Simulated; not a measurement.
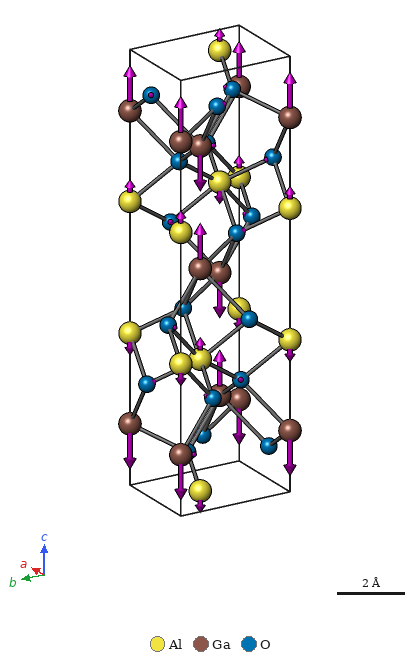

The lowest optical mode of solid AlGaO$_{3}$ (a generated structure), space group R-3 (No. 148), at the zone centre. The purple arrows are the displacements of the atoms (eigenvector over the root of the mass), of arbitrary overall length and sign. The picture is a ball-and-stick view of the conventional cell (3 times the calculation's cell), seen from a free direction. Lengths and directions refer to the drawn axes.

Level of theory: DFT PBE, scalar-relativistic, plane waves, PAW.

The input:
```yaml
crystal:
  lattice:
    - [2.4644998329, 1.4228796419, 4.4666743299]
    - [-2.4644998329, 1.4228796419, 4.4666743299]
    - [0.0, -2.8457592839, 4.4666743299]
  atoms:
    - { symbol: Al, position: [0.3488686661, 0.3488686661, 0.3488686661] }
    - { symbol: Al, position: [0.6511313339, 0.6511313339, 0.6511313339] }
    - { symbol: Ga, position: [0.1406149927, 0.1406149927, 0.1406149927] }
    - { symbol: Ga, position: [0.8593850073, 0.8593850073, 0.8593850073] }
    - { symbol: O, position: [0.2639524575, 0.5523884233, 0.9428268828] }
    - { symbol: O, position: [0.5523884233, 0.9428268828, 0.2639524575] }
    - { symbol: O, position: [0.9428268828, 0.2639524575, 0.5523884233] }
    - { symbol: O, position: [0.7360475425, 0.4476115767, 0.0571731172] }
    - { symbol: O, position: [0.4476115767, 0.0571731172, 0.7360475425] }
    - { symbol: O, position: [0.0571731172, 0.7360475425, 0.4476115767] }
basis:
  ecutwfc: 420
kpoints:
  mp_grid: { grid: [6, 6, 6] }
hamiltonian:
  xc: pbe
scf:
  occupations: { method: fixed }
output:
  eigenvalues: true
phonons:
  method: dfpt
  dielectric: true
  rigid_motions: translations
  eigenvectors: true
  qmesh: [2, 2, 2]
  temperatures: { t_max: 1000, t_step: 100 }
  qpath:
    path:
      - [[0.0, 0.0, 0.0], [-0.5, -0.5, -0.5], [-0.5, -0.23431802, -0.76568198]]
      - [[-0.23431802, 0.23431802, -0.5], [0.0, 0.0, -0.5], [0.0, 0.0, 0.0], [0.0, 0.36715901, -0.36715901]]
      - [[-0.36715901, 0.0, -0.63284099], [-0.5, 0.0, -0.5], [0.0, 0.0, 0.0]]
    npoints: 8
```

Launched with:
```bash
dft run input.yaml --threads 1 --pin off --max-ram 2560MiB --backend cpu --events-out ev --progress --plain --runs-dir out
```

Frequencies are those without the non-analytic (LO–TO) term.

**Is this crystal at a minimum with respect to the drawn distortion?**

Yes: this softest mode has a real frequency, and so have all others here. That speaks for this wave vector alone: the rest of the zone isn't judged here. This is the A_g mode at 167 cm⁻¹, the lowest optical level, Raman-active by symmetry. Atoms of one kind move against one another, with no net shift of any sublattice; the kinetic energy is shared as Ga 94 %, Al 5 %, O 1 %.

Time and hardware: the PBE phonon run behind this needed 42 min on one thread of Intel Xeon Platinum 8259CL (Skylake/Cascade Lake), with a peak memory of 1.9 GiB. The host was shared, so the time is rough. The program was a development build.
